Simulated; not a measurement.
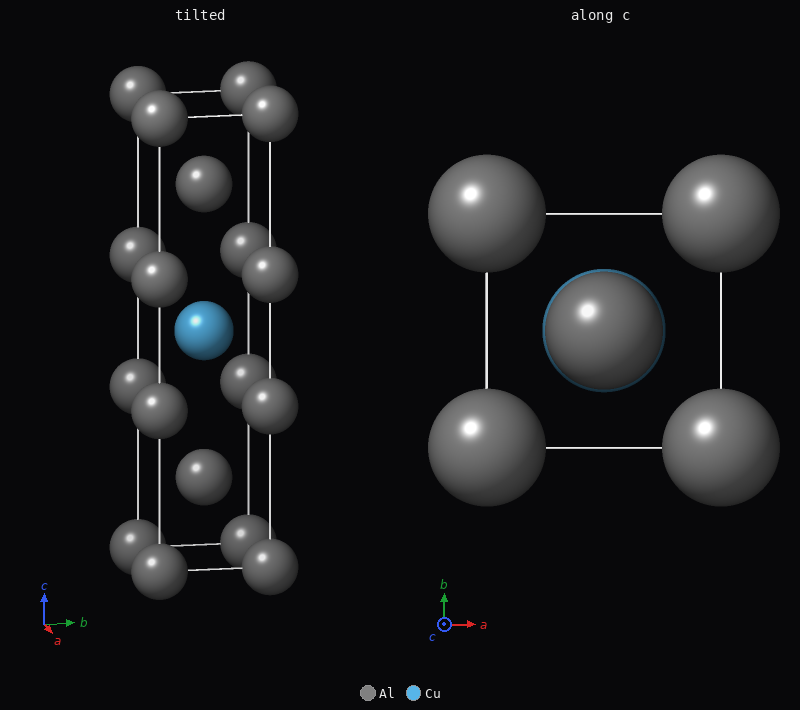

Structure drawing (spheres-only), viewed slightly off an axis and along the c axis. Thin lines show the conventional unit cell, with boundary atoms drawn in all their periodic places.

Al5Cu, space group P4/mmm (No. 123), a = 2.829 Å, b = 2.829 Å, c = 11.662 Å, α = 90.00°, β = 90.00°, γ = 90.00°. Its origin is a structure type filled with these elements by a generator (whether the compound takes this form wasn't checked). Earlier steps of the study, as a rule a relaxation of our own, may have changed the cell and positions, so they can lie some per cent off the listed ones. It went into a calculation with the program.

This one geometry was computed with an electronic-structure code (DFT, plane waves, PAW) at three levels of theory: PBEsol, r2SCAN and PBE.

Question: Which level gives the highest pressure at this volume, and what does that say about its equilibrium volume?

Answer: Highest: PBE (0.0 GPa), which points to the largest equilibrium volume. Lowest, with the smallest volume: r2SCAN (-3.2 GPa). Levels within 0.5 GPa of each other can't be told apart.

Question: How does the band gap change with the level of theory?

Answer: All levels give a metal.

Question: Collect the results in a table.

Answer:
| level | cutoff (eV) | k-mesh of the run's cell | gap (eV) | pressure (GPa) |
| --- | --- | --- | --- | --- |
| PBEsol | 420 | 14×14×4 | metal | -2.3 |
| r2SCAN | 500 | 14×14×4 | metal | -3.2 |
| PBE | 420 | 14×14×4 | metal | 0.0 |

Gaps are taken on the k-mesh, the band path or extra points of each run.

Wall times with 6 atoms in the input: PBE single point, 69 s; PBEsol single point, 73 s; r2SCAN single point, 2 min. They ran on one thread of Arm Neoverse V2. Launch command: `dft run input.yaml --threads 1 --pin off --max-ram 2560MiB --backend cpu --events-out ev --progress --plain --runs-dir out`. The times give a sense of scale, and aren't a controlled comparison. The hosts were shared with other jobs. The program was a development build.
